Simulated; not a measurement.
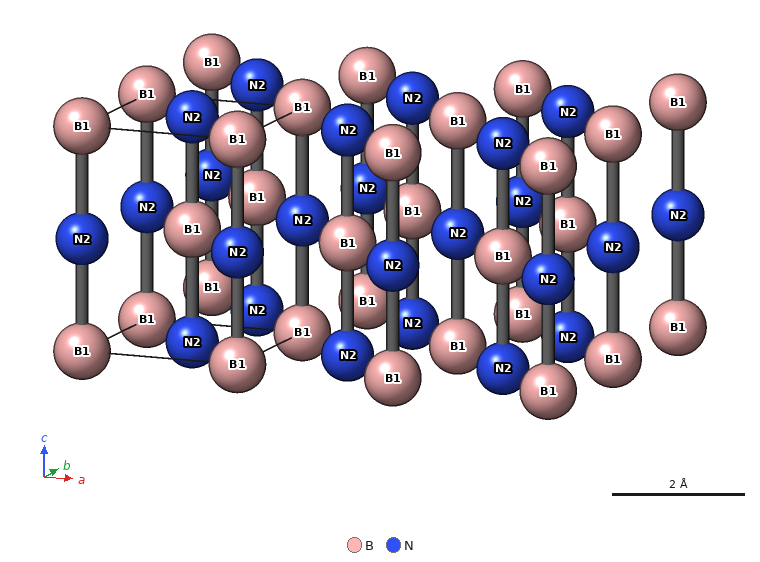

Figure 1. The structure as given in the input (ball-and-stick view of the cell 2 times as large as that of the calculation, set on its symmetry axes, repeated 3 × 2 × 1, seen slightly off an axis; atoms are numbered from 1 in the order of the input).

# Two runs on BN

System: BN (I4/mmm, 2 atoms in the cell).
Method of run 1: DFT, PBE, plane waves, PAW, no spin polarisation.

The structure was built on a prototype by a generator. The geometry comes from this level: r2SCAN (a point of a series of strains). Text and figures count atoms from 1; the logs count them from 0 in places.

### Input, run 1
```yaml
crystal:
  lattice:
    - [0.0, 1.8083265034, 1.745825935]
    - [1.8083265034, 0.0, 1.745825935]
    - [1.8083265034, 1.8083265034, 0.0]
  atoms:
    - { symbol: B, position: [0.0, 0.0, 0.0] }
    - { symbol: "N", position: [0.5, 0.5, 0.5] }
kpoints:
  mp_grid: { grid: [12, 12, 12] }
  band_path:
    path:
      - [0.0, 0.0, 0.0]
      - [0.5, 0.0, 0.5]
      - [0.625, 0.25, 0.625]
      - [0.375, 0.375, 0.75]
      - [0.5, 0.5, 0.5]
      - [0.5, 0.25, 0.75]
      - [0.0, 0.1666666667, -0.1666666667]
    npoints: 1
hamiltonian:
  xc: pbe
scf:
  occupations: { method: fermi_dirac, width: 0.02 }
  n_extra_bands: 4
output:
  forces: true
  stress: true
  eigenvalues: true
```

Command:
```bash
dft run input.yaml --threads 4 --pin off --max-ram 3686MiB --backend cpu --events-out ev --progress --plain --runs-dir out
```

Hardware: 4 threads of an Arm (aarch64) CPU, shared host.

### Output, shortened to warnings, some set-up lines, iterations and results (run 1)
```
Basis set: ecut = 420 eV, 225 PW (Γ), exchange–correlation on 36×36×36 points (8 copies of the dense FFT grid, shifted against one another)
Symmetry: 16 space group operations
k-points: 163 of 1728
Initial density: superposition of atomic densities (neutral atoms: chi_scale 0, normalization atom), corrected by the library's trained network
[...]
SCF iter   1: F=—  HF=-538.725950 eV  |F-HF|=—  |Δ(HF+E_count)|=         —  Δρ=1.10e-2  dr2=1.16e-2  ethr=1.77e-3  ⟨swp⟩=4.7  Hψ=8379  notcnv=0
SCF iter   2: F=—  HF=-538.723655 eV  |F-HF|=—  |Δ(HF+E_count)|=   2.29e-3  Δρ=4.14e-3  dr2=1.67e-3  ethr=1.45e-4  ⟨swp⟩=2.0  Hψ=3057  notcnv=0
SCF iter   3: F=—  HF=-538.723396 eV  |F-HF|=—  |Δ(HF+E_count)|=   2.59e-4  Δρ=4.39e-4  dr2=1.04e-5  ethr=2.09e-5  ⟨swp⟩=2.8  Hψ=2359  notcnv=0
SCF iter   4: F=—  HF=-538.723403 eV  |F-HF|=—  |Δ(HF+E_count)|=   7.03e-6  Δρ=5.09e-5  dr2=2.23e-7  ethr=1.30e-7  ⟨swp⟩=2.5  Hψ=1966  notcnv=0
SCF iter   5: F=-538.723403 eV  HF=-538.723403 eV  |F-HF|=1.04e-9  |Δ(HF+E_count)|=   4.56e-8  Δρ=6.77e-6  dr2=3.36e-9  ethr=2.79e-9  ⟨swp⟩=1.3  Hψ=1375  notcnv=0
SCF iter   6: F=-538.723403 eV  HF=-538.723403 eV  |F-HF|=1.14e-12  |Δ(HF+E_count)|=  1.64e-10  Δρ=3.08e-7  dr2=5.57e-12  ethr=4.20e-11  ⟨swp⟩=1.7  Hψ=3903  notcnv=0
SCF 1 converged in 6 iterations: F = -538.723403 eV  dr2 = 5.57e-12
NSCF: frozen V_eff on 7 k-points
SCF converged after 6 iterations
Free energy (F): -538.723403 eV
Harris-Foulkes:  -538.723403 eV  (|F-HF|=1.14e-12)
Internal energy: -538.723400 eV  (E = F + TS)
E sigma→0 (E₀):  -538.723401 eV
Entropy (-TS):   -0.000003 eV (-0.002 meV/atom)
Fermi energy:    13.513951 eV
--- Per-component energies (eV) ---
  E_band       = 39.985150
  E_kinetic    = 179.331319
  E_local      = -133.984749  (includes V_loc(G=0)·N_el)
  E_nonlocal   = 55.627102
  E_hartree    = 37.464968
  E_xc         = -91.991117
  E_vxc        = -114.490162  (∫ρ·V_xc dr)
  E_paw        = -205.478690  (= ΣΔE_a)
  E_vpaw       = -21.428390  (= ΣTr[D̂ρ^β])
  E_aug_tail   = 0.000096  (compensation charges beyond the density's cutoff)
  E_ewald      = -379.692329
  E_smearing   = -0.000003  (= −TS)
  E_closure    = 0.000000  (closes the sum)
  Σ components = -538.723403   (vs F -538.723403, Δ=0.00e0)
--- Forces (eV/Å), atoms counted from 1 ---
  atom   1  B     -0.00000000    -0.00000000    -0.00000000
  atom   2  N      0.00000000     0.00000000     0.00000000
  max |Σ_I F_I| component: 5.92e-30 eV/Å
--- Stress (GPa, compression-positive) ---
      -20.995835       0.000000       0.000000
        0.000000     -20.995835       0.000000
        0.000000       0.000000     -17.127891
  P = ⅓ Tr σ = -19.7065 GPa (-197.065 kbar)
```

For run 2 the input was changed thus:
```diff
-  xc: pbe
+  xc: r2scan
-  occupations: { method: fermi_dirac, width: 0.02 }
+  occupations: { method: fixed }
```

How does run 2 compare with run 1?

The total energies belong to different methods, so their difference says nothing on which is more stable or more accurate. The gap on the mesh goes from 0.21 to 0.31 eV. The pressure goes from −19.71 to −23.71 GPa. The functional changes from PBE to r2SCAN. The SCF takes 7 iterations against 6. The default cutoff goes from 420 to 500 eV with the change. The plane waves at Γ go from 225 to 283.

### Output, shortened to warnings, some set-up lines, iterations and results (run 2)
```
Basis set: ecut = 500 eV, 283 PW (Γ), exchange–correlation on 80×80×80 points (64 copies of the dense FFT grid, shifted against one another)
Symmetry: 16 space group operations
k-points: 163 of 1728
Initial density: superposition of atomic densities (neutral atoms: chi_scale 0, normalization atom), corrected by the library's trained network
[...]
SCF iter   1: F=—  HF=-540.087324 eV  |F-HF|=—  |Δ(HF+E_count)|=         —  Δρ=2.31e-2  dr2=5.73e-2  dr2_τ=2.05e-1  ethr=1.77e-3  ⟨swp⟩=4.0  Hψ=7605  notcnv=0  defer=308
SCF iter   2: F=—  HF=-540.186847 eV  |F-HF|=—  |Δ(HF+E_count)|=   9.95e-2  Δρ=8.49e-3  dr2=2.68e-3  dr2_τ=1.95e-3  ethr=7.17e-4  ⟨swp⟩=2.3  Hψ=3546  notcnv=0  defer=315
SCF iter   3: F=—  HF=-540.187123 eV  |F-HF|=—  |Δ(HF+E_count)|=   2.75e-4  Δρ=3.80e-3  dr2=6.82e-4  dr2_τ=5.84e-5  ethr=3.35e-5  ⟨swp⟩=2.8  Hψ=2111  notcnv=0  defer=325
SCF iter   4: F=—  HF=-540.187146 eV  |F-HF|=—  |Δ(HF+E_count)|=   2.38e-5  Δρ=1.39e-3  dr2=7.39e-5  dr2_τ=7.25e-6  ethr=8.53e-6  ⟨swp⟩=2.0  Hψ=1638  notcnv=0  defer=325
SCF iter   5: F=—  HF=-540.187143 eV  |F-HF|=—  |Δ(HF+E_count)|=   3.55e-6  Δρ=3.45e-4  dr2=4.99e-6  dr2_τ=4.70e-7  ethr=9.24e-7  ⟨swp⟩=1.2  Hψ=1358  notcnv=0  defer=69
SCF iter   6: F=—  HF=-540.187142 eV  |F-HF|=—  |Δ(HF+E_count)|=   5.34e-7  Δρ=4.88e-5  dr2=1.44e-7  dr2_τ=1.02e-8  ethr=6.24e-8  ⟨swp⟩=2.1  Hψ=1955  notcnv=0  defer=211
SCF iter   7: F=-540.187142 eV  HF=-540.187142 eV  |F-HF|=1.47e-10  |Δ(HF+E_count)|=   1.74e-8  Δρ=5.95e-6  dr2=1.73e-9  dr2_τ=7.40e-11  ethr=1.25e-9  ⟨swp⟩=6.0  Hψ=6811  …
SCF 1 converged in 7 iterations: F = -540.187142 eV  dr2 = 1.73e-9
NSCF: frozen V_eff on 7 k-points
SCF converged after 7 iterations
Free energy (F): -540.187142 eV
Harris-Foulkes:  -540.187142 eV  (|F-HF|=1.47e-10)
Internal energy: -540.187142 eV  (E = F + TS)
E sigma→0 (E₀):  -540.187142 eV
Fermi energy:    13.300143 eV
--- Per-component energies (eV) ---
  E_band       = 36.020126
  E_kinetic    = 179.557464
  E_local      = -133.870203  (includes V_loc(G=0)·N_el)
  E_nonlocal   = 54.762584
  E_hartree    = 38.149765
  E_xc         = -90.617548
  E_vxc        = -125.842472  (∫ρ·V_xc dr)
  E_paw        = -208.428892  (= ΣΔE_a)
  E_vpaw       = -21.986615  (= ΣTr[D̂ρ^β])
  E_aug_tail   = 0.000022  (compensation charges beyond the density's cutoff)
  E_vtau       = 7.100056  (kinetic-family band-sum trace: ∫τ·v_τ [+ j·A + Jᵃ·Aᵃ] dr)
  E_ewald      = -379.692329
  E_core_change = -0.048007  (= ΣΔE_core)
  E_smearing   = -0.000000  (= −TS)
  E_closure    = 0.000000  (closes the sum)
  Σ components = -540.187142   (vs F -540.187142, Δ=0.00e0)
--- Forces (eV/Å), atoms counted from 1 ---
  atom   1  B     -0.00000000    -0.00000000    -0.00000000
  atom   2  N      0.00000000     0.00000000     0.00000000
  max |Σ_I F_I| component: 5.92e-30 eV/Å
--- Stress (GPa, compression-positive) ---
      -24.728463       0.000000       0.000000
        0.000000     -24.728463       0.000000
        0.000000      -0.000000     -21.685283
  P = ⅓ Tr σ = -23.7141 GPa (-237.141 kbar)
```

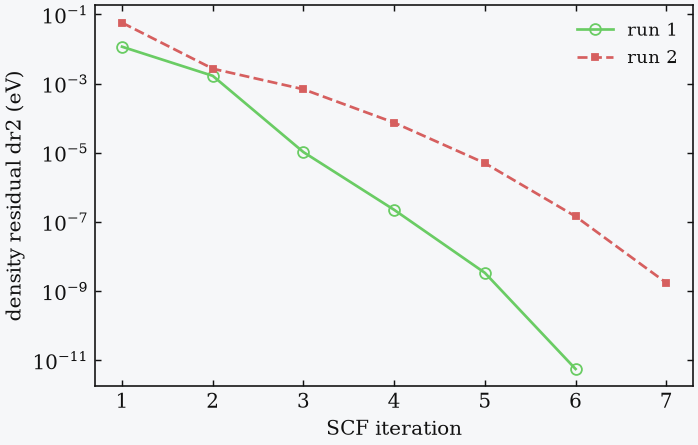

Figure 2. Convergence of the two runs: density residual dr2 against the SCF iteration. Run 1 takes 6 iterations in all, and run 2 takes 7.

### The two runs side by side

```csv
quantity,run 1,run 2
outcome,converged,converged
free energy per atom (eV),−269.3617,−270.0936
gap on the mesh (eV),0.21,0.31
pressure (GPa),−19.71,−23.71
largest force (eV/Å),0.000,0.000
SCF iterations,6,7
irreducible k-points,163,163
plane waves at Γ,225,283
wall time (shared host),0.62 s,1.1 s
```

For run 1: The cell is under a tension of 19.7 GPa at this level, so it is not at its volume of zero pressure. For run 2: The cell is under a tension of 24 GPa at this level, so it is not at its volume of zero pressure.
